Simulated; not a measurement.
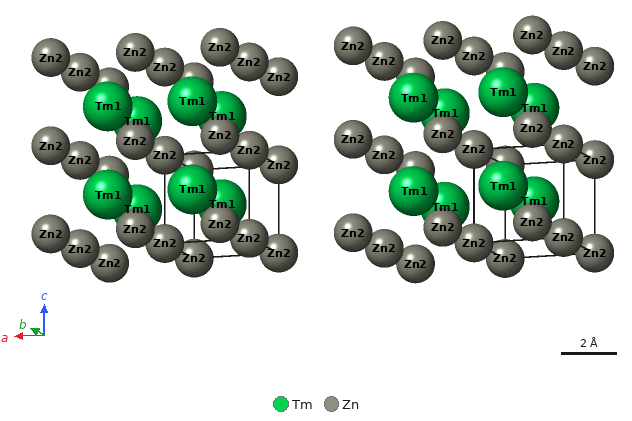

Two geometries of solid TmZn (a generated structure, set up in Pm-3m) (coarse preliminary run), drawn at one scale. One is the start of a relaxation, the other its converged end. A spheres-only model of the cell of the calculation, repeated 2 × 2 × 2 with one cell outlined, seen from a free direction.

Theory: DFT PBE, scalar-relativistic, plane waves, PAW; 4f electrons in the core of a trivalent norm-conserving potential. (plane-wave cutoff 690 eV; k-point mesh 6 × 6 × 6; occupations gaussian; smearing width 0.1 eV; no spin polarisation; cell and atoms relaxed; force threshold 0.04 eV/Å; at most 70 steps)

Which geometry has the lower energy?

Answer. The right one is the relaxed one. The atoms keep their places relative to the cell (all moves are under 0.005 Å). Cell: a = b = c 3.311 → 3.509 Å (+6.0 %). Volume +19.0 %. Among the contacts that change: Tm1–Tm1 3.311 → 3.509 Å, Tm1–Zn2 2.868 → 3.039 Å. The space group stays Pm-3m (No. 221). After 3 accepted moves (5 points after the start) the energy has fallen by 161 meV per atom. All forces vanish by symmetry, so only the cell relaxes. Pressure: 17.01 GPa at the start and 0.12 GPa at the end. The SCF was repeated twice at an unchanged geometry on a basis and grid sized afresh for the cell, which shifted the energy by 11.3 meV per atom at most.

Time and hardware: the PBE cell relaxation behind this (2 atoms in its input) took 24 s of wall time on one thread of Intel Xeon at 2.5 GHz (Skylake/Cascade Lake), with a peak memory of 0.36 GiB. Launch command: `dft run input.yaml --threads 1 --pin off --max-ram 2560MiB --backend cpu --events-out ev --progress --plain --runs-dir out`. The host was shared, so the time is rough. The program was a development build.
